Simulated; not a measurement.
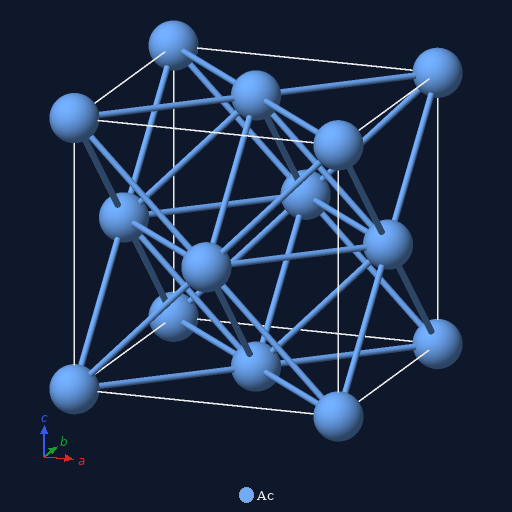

System: Ac, space group Fm-3m (No. 225). The picture shows the conventional cell.

Starting cell:
```
Ac
1.0
     0.00000    2.83156    2.83156
     2.83156    0.00000    2.83156
     2.83156    2.83156    0.00000
Ac
1
Direct
  0.00000 0.00000 0.00000
```

Computed with an electronic-structure code: plane-wave density functional theory, PAW datasets, Methfessel-Paxton smearing 0.2 eV: resistivity and Hall coefficient from the Boltzmann equation with scattering by harmonic phonons alone, displaced supercell. Level: PBE, no spin polarisation.

- PAW set: soft_2
- wave cutoff: 600 eV
- k mesh: 12×12×12
- supercell: (3, 3, 3)
- fine mesh: 24×24×24

The resistivity zz equals the resistivity xx.

Describe the result: the resistivity xx against temperature. The temperature takes the values 50, 100, 200, 300, 500 K.

The resistivity xx rises from 9.0 μΩ·cm at temperature 50 K to 98.7 μΩ·cm at 500 K. The transport lambda xx is 1.23. The transport lambda zz is 1.23. The plasma energy xx is 4.79 eV.

| temperature (K) | resistivity xx (μΩ·cm) |
| --- | --- |
| 50 | 9.0 |
| 100 | 20.5 |
| 200 | 41.8 |
| 300 | 61.9 |
| 500 | 98.7 |

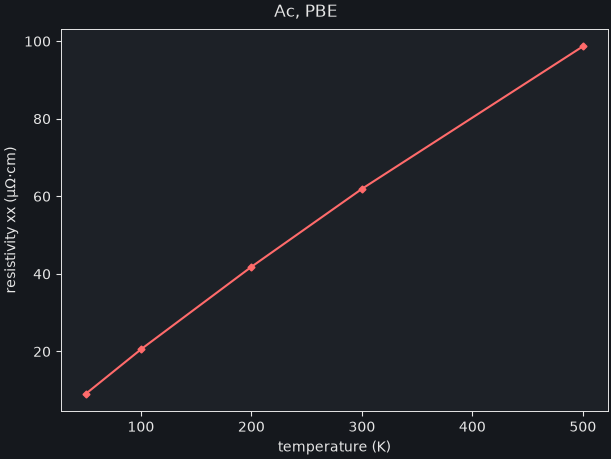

Limits of the calculation: no spin-orbit coupling, which matters for these elements; not converged in the fine mesh; small supercell, couplings not converged in it.

Cost: the PBE phonon run behind this took 3.7 min on 8 threads of Intel Xeon Platinum 8488C (Sapphire Rapids), with a peak memory of 12 GiB. Command: `dft run input.yaml --threads 8 --pin off --max-ram 15360MiB --backend cpu --events-out ev --progress --plain --runs-dir out`. The host was shared, so the time is rough. The program was a development build.
